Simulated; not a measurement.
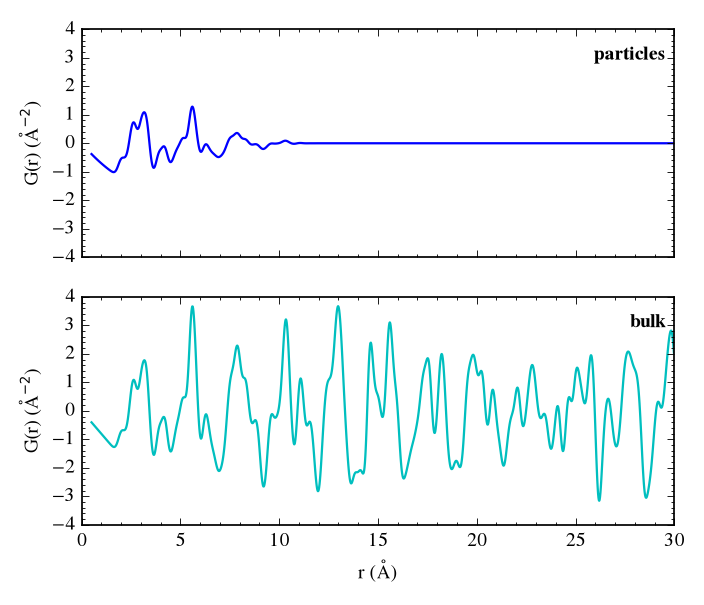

Simulated X-ray pair distribution function, G(r) = R(r)/r − 4πρ₀r, summed over the atomic distances of the structure with each pair weighted by the product of the atomic numbers (X-ray weights at Q = 0); every distance is a Gaussian of σ = 0.15 Å, for spherical particles of YSi2Ru2 with the bulk structure: the bulk G(r) is multiplied by the envelope of a sphere of diameter D, 1 − 3r/2D + r³/2D³, with no surface relaxation. The number density is 0.0643 atoms per Å³. Structure used: a model structure set up as the input of an electronic-structure calculation (not necessarily at equilibrium). The cell comes from a structure generator, not from experiment.

Question: Estimate the particle diameter.

Answer: About 12 Å (1.2 nm): the signal is half of the bulk amplitude at r ≈ 4.2 Å and vanishes at r = D, fading from view somewhat earlier.

Question: Roughly how many atoms does one particle hold?

Answer: About 58 (number density 0.0643 Å⁻³ times πD³/6).

Time and hardware: the calculation behind this (5 atoms in its input) took 66 s of wall time on 2 threads of Arm Neoverse V1. The host was shared with other jobs. The program was a development build.
